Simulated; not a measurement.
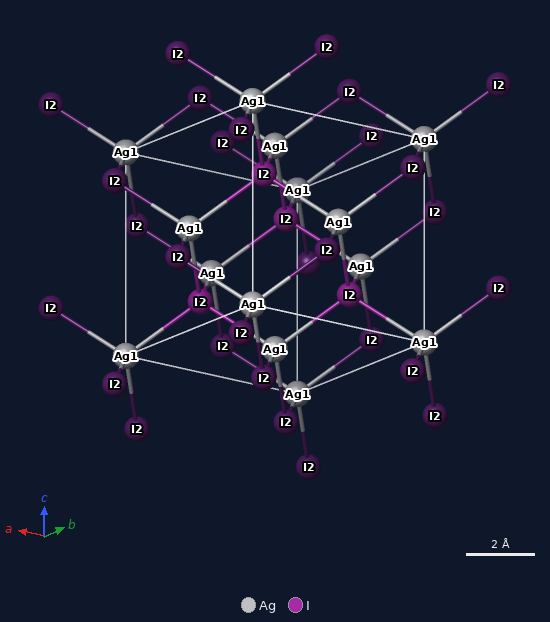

The structure as given in the input (ball-and-stick view of the cell 4 times as large as that of the calculation, set on its symmetry axes, seen at an oblique angle; neighbours outside the cell are drawn fainter; atoms are numbered from 1 in the order of the input). An atom can appear more than once, as a periodic image.

Band-structure calculation of AgI

- system: AgI (2 atoms in the cell)
- method: DFT, LDA, all-electron LAPW, scalar-relativistic, no spin polarisation

Figures and captions count atoms from 1; the log counts them from 0 in places.

## What the program printed
```
Ag: projections on atomic orbitals take those of the free atom 1s2 2s2 2p6 3s2 3p6 3d10 4s2 4p6 4d10 5s1, of charge +0.00 (hamiltonian.pseudopotentials.projection_atoms)
I: projections on atomic orbitals take those of the free atom 1s2 2s2 2p6 3s2 3p6 3d10 4s2 4p6 4d10 5s2 5p5, of charge +0.00 (hamiltonian.pseudopotentials.projection_atoms)
LAPW: plane waves up to 8.629 Å⁻¹, error target 5.0e-4 eV per atom; small_component_spin mean_spin; Ag in spheres of 1.386 Å, 29 of its electrons in bands, Dirac shells []; I in spheres of 1.363 Å, 25 of its electrons in bands, Dirac shells [] (how accurate: hamiltonian.pseudopotentials.lapw.basis_error, Limitations)
Engine: dft, x86_64-unknown-linux-gnu
Pseudopotentials: kind: all_electron
Pseudopotential: Ag, LAPW, valence charge 29, lapw/all_electron/scalar/gaussian/Ag, Koelling and Harmon's equation, gaussian nucleus
Pseudopotential: I, LAPW, valence charge 25, lapw/all_electron/scalar/gaussian/I, Koelling and Harmon's equation, gaussian nucleus
Functional definition: SPW92
  exchange = slater_x
  correlation = pw_c
Crystal: 2 atoms, lattice volume = 63.952 Å³
Basis set: ecut = 283.6759013721553 eV, 725 PW (Γ), exchange–correlation at level 2
Bands: 33, of which v1, the nominal top of the filled ones, is band 27 counted from 1 (26 counted from 0)
Symmetry: 24 space group operations
Space group: F-43m (ITA 216), of the structure as read, at distance tolerance 4.0e-5 Å
k-points: 29 of 512 (time reversal used)
Non-local potential: Ag, projectors of the file, none
Non-local potential: I, projectors of the file, none
Initial density: superposition of atomic densities (chi_scale 0.1, normalization cell, long waves kept (reshape's long-wave potential 0.00 eV rms))
Initial wavefunctions: plane waves of lowest kinetic energy (no species holds an atomic orbital)
Functional: x = slater, c = lda
iter 1 solved again at ethr=1.89e-4 eV; its pass at ethr=1.00e-1 eV (dr2=1.02e-1 eV) is discarded
SCF iter   1: F=—  HF=-338009.464690 eV  |F-HF|=—  |Δ(HF+E_count)|=         —  Δρ=1.19e-2  dr2=1.03e-1  ethr=1.89e-4  ⟨swp⟩=3.0  Hψ=6124  notcnv=0
preconditioner: auto → none  [insulator: Δε(μ)=0.874 eV  Ē_g=10.937 eV  σ=0.020 eV  W_gap=1.00  n_scr=14 (ndim 8)  ℏωp=19.7 eV  f_vac=0.284  D(μ)=0.00/eV (n_scr^D=0)  ε∞_Penn≈4.2]
SCF iter   2: F=—  HF=-338009.394112 eV  |F-HF|=—  |Δ(HF+E_count)|=   7.06e-2  Δρ=5.07e-3  dr2=2.54e-2  ethr=1.89e-4  ⟨swp⟩=3.0  Hψ=3084  notcnv=0
SCF iter   3: F=—  HF=-338009.349633 eV  |F-HF|=—  |Δ(HF+E_count)|=   4.45e-2  Δρ=3.10e-3  dr2=4.68e-3  ethr=4.71e-5  ⟨swp⟩=2.1  Hψ=2905  notcnv=0
iter 4 solved again at ethr=1.11e-7 eV; its pass at ethr=8.67e-6 eV (dr2=5.98e-5 eV) is discarded
SCF iter   4: F=—  HF=-338009.347557 eV  |F-HF|=—  |Δ(HF+E_count)|=         —  Δρ=3.76e-4  dr2=5.96e-5  ethr=1.11e-7  ⟨swp⟩=2.0  Hψ=4672  notcnv=0
the basis was enlarged: its passes take 79.5 KiB over the memory plan, 1 of 1 planned eigensolver slots
SCF iter   5: F=—  HF=-338009.347541 eV  |F-HF|=—  |Δ(HF+E_count)|=   1.54e-5  Δρ=4.22e-5  dr2=9.62e-7  ethr=1.10e-7  ⟨swp⟩=2.0  Hψ=2726  notcnv=0
SCF iter   6: F=—  HF=-338009.347541 eV  |F-HF|=—  |Δ(HF+E_count)|=   1.57e-7  Δρ=1.32e-5  dr2=1.24e-7  ethr=1.78e-9  ⟨swp⟩=2.0  Hψ=2726  notcnv=0
SCF iter   7: F=-338009.347541 eV  HF=-338009.347541 eV  |F-HF|=5.82e-10  |Δ(HF+E_count)|=   9.47e-8  Δρ=1.35e-6  dr2=1.66e-9  ethr=2.29e-10  ⟨swp⟩=2.0  Hψ=2727  notcnv=0
SCF 1 converged in 7 iterations: F = -338009.347541 eV  dr2 = 1.66e-9
```

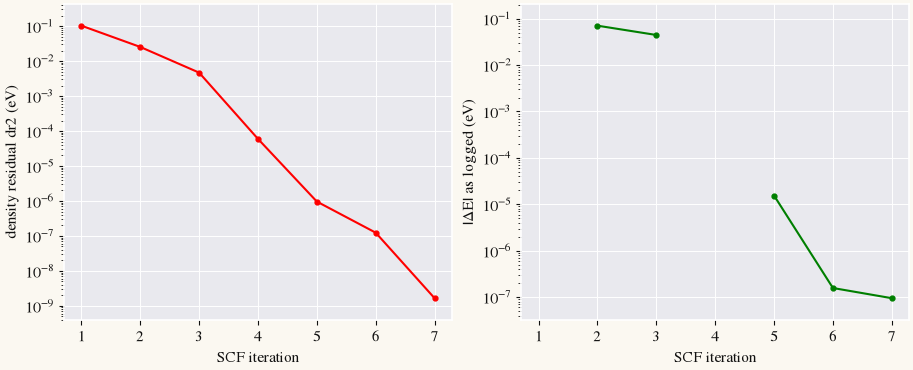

Convergence of the self-consistent field: density residual dr2 and size of the energy change against the SCF iteration. The residual falls at every step.

```
NSCF: frozen V_eff on 99 k-points
SCF converged after 7 iterations
Free energy (F): -338009.347541 eV
Harris-Foulkes:  -338009.347541 eV  (|F-HF|=5.82e-10)
Internal energy: -338009.347541 eV  (E = F + TS)
E sigma→0 (E₀):  -338009.347541 eV
Fermi energy:    9.477589 eV
--- Per-component energies (eV) ---
  E_band       = -5176.020718
  E_kinetic    = 355792.713370
  E_xc         = -8714.616371
  E_electrostatic = -685087.444540  (all electrons and nuclei)
  E_smearing   = -0.000000  (= −TS)
  E_closure    = 0.000000  (closes the sum)
  E_atoms      = -338003.237670  (free atoms, spherical and without spin; not in F)
  Σ components = -338009.347541   (vs F -338009.347541, Δ=0.00e0)
  Basis errors (estimates in eV, not in F): energy 2.1e-4 per atom: plane waves 2.0e-4 (1.1e-4 summed), levels above the bands 1.9e-190, relativity 3.6e-9, radial functions 1.7e-5, core shells 1.5e-8; eigenvalues (radial functions only) 5.5e-7; not estimated: angular momenta, meshes, grids; target (lapw.basis_error) 5.0e-4; muffin-tin radii Ag 1.386 Å, I 1.363 Å
--- Forces (eV/Å), atoms counted from 1 ---
  atom   1  Ag    -0.00000000     0.00000000    -0.00000000
  atom   2  I      0.00000000    -0.00000000     0.00000000
  max |Σ_I F_I| component: 1.39e-17 eV/Å
--- Stress (GPa, compression-positive) ---
        0.009292       0.000000      -0.000000
        0.000000       0.009292       0.000000
       -0.000000       0.000000       0.009292
  P = ⅓ Tr σ = 0.0093 GPa (0.093 kbar)
--- Band table (eV; the first three rows and the last of 29) ---
  k-point 0: bands = ["-345.3761", "-345.3761", "-345.3732", "-345.3732", "-345.3732", "-165.7882", "-112.9811", "-112.9811", "-112.9811", "-81.7593", "-45.3469", "-45.3469", "-45.3469", "-36.0638", "-36.0638", "-36.0638", "-36.0583", "-36.0583", "-4.3756", "4.2525", "4.2525", "4.2525", "5.5106", "5.5106", "8.9388", "8.9388", "8.9388", "9.9942", "14.4748", "14.4748", "14.4748", "17.6055", "19.1957"]
  k-point 1: bands = ["-345.3761", "-345.3761", "-345.3732", "-345.3732", "-345.3732", "-165.7882", "-112.9811", "-112.9811", "-112.9811", "-81.7593", "-45.3469", "-45.3469", "-45.3469", "-36.0639", "-36.0638", "-36.0638", "-36.0583", "-36.0583", "-4.3267", "4.2190", "4.2826", "4.2826", "5.5057", "5.5057", "8.1320", "8.8095", "8.8095", "10.6965", "14.2472", "14.6660", "14.6660", "18.2680", "18.4062"]
  k-point 2: bands = ["-345.3761", "-345.3761", "-345.3732", "-345.3732", "-345.3732", "-165.7882", "-112.9811", "-112.9810", "-112.9810", "-81.7593", "-45.3470", "-45.3469", "-45.3469", "-36.0640", "-36.0638", "-36.0638", "-36.0583", "-36.0583", "-4.2048", "4.1724", "4.3527", "4.3527", "5.5055", "5.5055", "7.0043", "8.5120", "8.5120", "11.3372", "14.4682", "14.9754", "14.9754", "18.0174", "18.1749"]
  k-point 28: bands = ["-345.3761", "-345.3761", "-345.3732", "-345.3732", "-345.3732", "-165.7882", "-112.9811", "-112.9811", "-112.9811", "-81.7592", "-45.3470", "-45.3470", "-45.3469", "-36.0643", "-36.0640", "-36.0638", "-36.0583", "-36.0582", "-3.9046", "4.2981", "4.5128", "4.8074", "5.4347", "5.7549", "5.8908", "6.4362", "7.0698", "13.7452", "13.9245", "15.1604", "15.7602", "19.0688", "20.5731"]
--- Löwdin populations: 2 sites ---
  site symbol       q [e]
     0     Ag     46.5507
     1      I     53.2972
  spilling = 0.001520 (of n_electrons = 100.000000)
```

## File dos.tsv
```
# E-E_F[eV]	g_bin_mean(E)[states/eV]	N(E)
# format = dft-dos/2
# fermi_ev = 9.477589
# fermi_mp_grid = 8 8 8
# fermi_mp_shift = 0 0 0
# g_bin_mean(E): the states in a bin one row spacing wide, centred on E, divided by that spacing. States that the method places at a single energy (under output.dos.method: tetrahedron, those of a tetrahedron whose four corners have one energy) are counted whole in the row whose bin holds that energy (on the edge of two bins, in the lower row). The sum of g_bin_mean over a run of rows, times the row spacing, is the number of states from half a spacing under the first of them to half a spacing over the last (a plain sum, not the trapezoid rule).
-14.000000	0.000000e0	3.600000e1
-13.800000	5.983908e-1	3.601473e1
-13.600000	3.320045e0	3.633122e1
-13.400000	6.081565e0	3.781326e1
-13.200000	0.000000e0	3.800000e1
-13.000000	0.000000e0	3.800000e1
-12.800000	0.000000e0	3.800000e1
-12.600000	0.000000e0	3.800000e1
-12.400000	0.000000e0	3.800000e1
-12.200000	0.000000e0	3.800000e1
-12.000000	0.000000e0	3.800000e1
-11.800000	0.000000e0	3.800000e1
-11.600000	0.000000e0	3.800000e1
-11.400000	0.000000e0	3.800000e1
-11.200000	0.000000e0	3.800000e1
-11.000000	0.000000e0	3.800000e1
-10.800000	0.000000e0	3.800000e1
-10.600000	0.000000e0	3.800000e1
-10.400000	0.000000e0	3.800000e1
-10.200000	0.000000e0	3.800000e1
-10.000000	0.000000e0	3.800000e1
-9.800000	0.000000e0	3.800000e1
-9.600000	0.000000e0	3.800000e1
-9.400000	0.000000e0	3.800000e1
-9.200000	0.000000e0	3.800000e1
-9.000000	0.000000e0	3.800000e1
-8.800000	0.000000e0	3.800000e1
-8.600000	0.000000e0	3.800000e1
-8.400000	0.000000e0	3.800000e1
-8.200000	0.000000e0	3.800000e1
-8.000000	0.000000e0	3.800000e1
-7.800000	0.000000e0	3.800000e1
-7.600000	0.000000e0	3.800000e1
-7.400000	0.000000e0	3.800000e1
-7.200000	0.000000e0	3.800000e1
-7.000000	0.000000e0	3.800000e1
-6.800000	0.000000e0	3.800000e1
-6.600000	0.000000e0	3.800000e1
-6.400000	0.000000e0	3.800000e1
-6.200000	0.000000e0	3.800000e1
-6.000000	0.000000e0	3.800000e1
-5.800000	0.000000e0	3.800000e1
-5.600000	3.502074e-1	3.800000e1
-5.400000	4.346777e0	3.832393e1
-5.200000	7.016006e0	3.968821e1
-5.000000	1.138980e1	4.159934e1
-4.800000	5.991449e0	4.329335e1
-4.600000	9.057584e-1	4.400000e1
-4.400000	0.000000e0	4.400000e1
-4.200000	0.000000e0	4.400000e1
-4.000000	1.737086e1	4.477579e1
-3.800000	2.798483e0	4.795935e1
-3.600000	3.756865e0	4.832261e1
-3.400000	2.033742e0	4.902203e1
-3.200000	1.012810e0	4.930149e1
-3.000000	9.019554e-1	4.948046e1
-2.800000	1.943027e0	4.974303e1
-2.600000	2.170427e0	5.019396e1
-2.400000	2.449760e0	5.062425e1
-2.200000	2.832904e0	5.117540e1
-2.000000	2.591376e0	5.171643e1
-1.800000	2.566355e0	5.222694e1
-1.600000	2.540937e0	5.274245e1
-1.400000	2.159532e0	5.323359e1
-1.200000	1.339070e0	5.356871e1
-1.000000	9.010572e-1	5.379537e1
-0.800000	5.150893e-1	5.393108e1
-0.600000	1.157432e-1	5.399872e1
-0.400000	0.000000e0	5.400000e1
-0.200000	0.000000e0	5.400000e1
0.000000	0.000000e0	5.400000e1
0.200000	0.000000e0	5.400000e1
0.400000	0.000000e0	5.400000e1
0.600000	9.916122e-4	5.400002e1
0.800000	8.071167e-3	5.400073e1
1.000000	2.287135e-2	5.400363e1
1.200000	4.577268e-2	5.401027e1
1.400000	7.908654e-2	5.402252e1
1.600000	1.192337e-1	5.404219e1
1.800000	1.672836e-1	5.407060e1
2.000000	2.968178e-1	5.411212e1
2.200000	5.632370e-1	5.419789e1
2.400000	7.888960e-1	5.433489e1
2.600000	8.225857e-1	5.449865e1
2.800000	1.078484e0	5.467719e1
3.000000	1.574157e0	5.494419e1
3.200000	1.971924e0	5.530278e1
3.400000	1.828194e0	5.569402e1
3.600000	1.367335e0	5.603453e1
3.800000	8.351139e-1	5.623347e1
4.000000	7.811778e-1	5.639203e1
4.200000	9.104450e-1	5.655513e1
4.400000	1.729020e0	5.677981e1
4.600000	2.220497e0	5.721632e1
4.800000	1.558186e0	5.761609e1
5.000000	8.067895e-1	5.785792e1
5.200000	5.391881e-1	5.796580e1
5.400000	2.055093e0	5.817321e1
5.600000	2.860302e0	5.871735e1
5.800000	2.892662e0	5.930314e1
6.000000	1.790161e0	5.977704e1
6.200000	1.424267e0	6.008955e1
6.400000	1.517386e0	6.037019e1
6.600000	1.393262e0	6.067173e1
6.800000	1.342358e0	6.094497e1
7.000000	1.297009e0	6.120908e1
7.200000	1.326081e0	6.147683e1
7.400000	8.463179e-1	6.169787e1
7.600000	6.742906e-1	6.183948e1
7.800000	7.682977e-1	6.197918e1
8.000000	1.174456e0	6.215949e1
```

## File populations.tsv
```
# site	symbol	l	j	q
# orbitals = lowdin
# n_electrons = 100.000000
# spilling = 0.001520
# projection_atom_Ag: 1s2 2s2 2p6 3s2 3p6 3d10 4s2 4p6 4d10 5s1
# projection_atom_I: 1s2 2s2 2p6 3s2 3p6 3d10 4s2 4p6 4d10 5s2 5p5
0	Ag	0_1S	-	1.999999
0	Ag	0_2S	-	1.999980
0	Ag	0_3S	-	1.999675
0	Ag	0_4S	-	1.994744
0	Ag	0_5S	-	0.620305
0	Ag	1_2P	-	5.999999
0	Ag	1_3P	-	5.999979
0	Ag	1_4P	-	5.999501
0	Ag	2_3D	-	9.999983
0	Ag	2_4D	-	9.936561
1	I	0_1S	-	1.999999
1	I	0_2S	-	1.999981
1	I	0_3S	-	1.999730
1	I	0_4S	-	1.996865
1	I	0_5S	-	1.900655
1	I	1_2P	-	5.999999
1	I	1_3P	-	5.999975
1	I	1_4P	-	5.999066
1	I	1_5P	-	5.401502
1	I	2_3D	-	9.999989
1	I	2_4D	-	9.999470
```

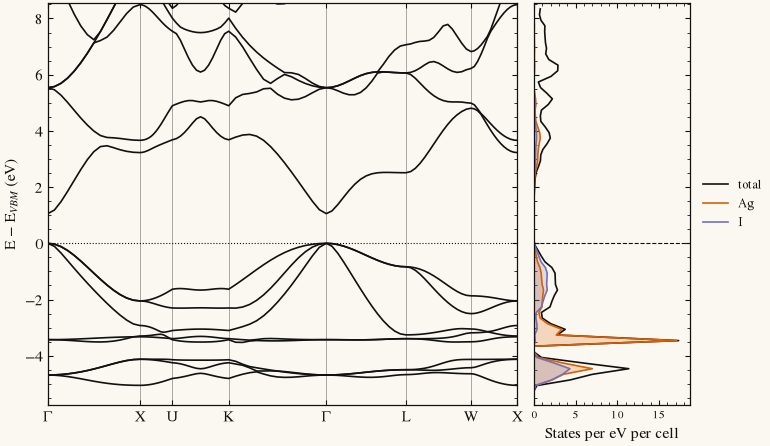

Band structure along Γ–X–U–K–Γ–L–W–X and density of states (projected on atomic shells), with energies from the valence-band top. There is a gap of 1.06 eV on this path, direct, at Γ.

This output came from the following input.

## Input file
```yaml
crystal:
  lattice:
    - [0.0, 3.1740116387, 3.1740116387]
    - [3.1740116387, 0.0, 3.1740116387]
    - [3.1740116387, 3.1740116387, 0.0]
  atoms:
    - { symbol: Ag, position: [0.0, 0.0, 0.0] }
    - { symbol: I, position: [0.25, 0.25, 0.25] }
kpoints:
  mp_grid: { grid: [8, 8, 8] }
  band_path:
    path:
      - [0.0, 0.0, 0.0]
      - [-0.5, -0.5, 0.0]
      - [-0.375, -0.375, 0.25]
      - [-0.375, 0.0, 0.375]
      - [0.0, 0.0, 0.0]
      - [0.0, 0.0, 0.5]
      - [-0.5, -0.25, 0.25]
      - [-0.5, -0.5, 0.0]
    npoints: 14
scf:
  occupations: { method: fermi_dirac, width: 0.02 }
hamiltonian:
  xc: lda
  pseudopotentials: { kind: all_electron, lapw: { basis_error: 0.0005 } }
output:
  forces: true
  stress: true
  eigenvalues: true
  populations: true
  dos: { projected: true, de: 0.2, e_range: [-14, 8] }
```

Command:
```bash
dft run input.yaml --threads 1 --pin off --max-ram 2048MiB --backend cpu --events-out ev --progress --plain --runs-dir out
```

## Results in brief

| quantity | value |
| --- | --- |
| outcome | converged |
| space group (tolerance 0.01 Å) | F-43m (216) |
| electrons in bands (core shells apart) | 54 |
| free energy | −338009.3475 eV |
| Fermi energy | 9.478 eV |
| gap on the k-point mesh | 1.06 eV |
| pressure | 0.01 GPa |
| largest force (length of the vector) | under 0.001 eV/Å |
| hardware | 1 thread of Intel Xeon (Granite Rapids), 32 GiB of memory available, shared host |
| wall time | 17 s |
| peak memory | 0.39 GiB |

## Notes

Spin-orbit coupling is left out, which matters for I.
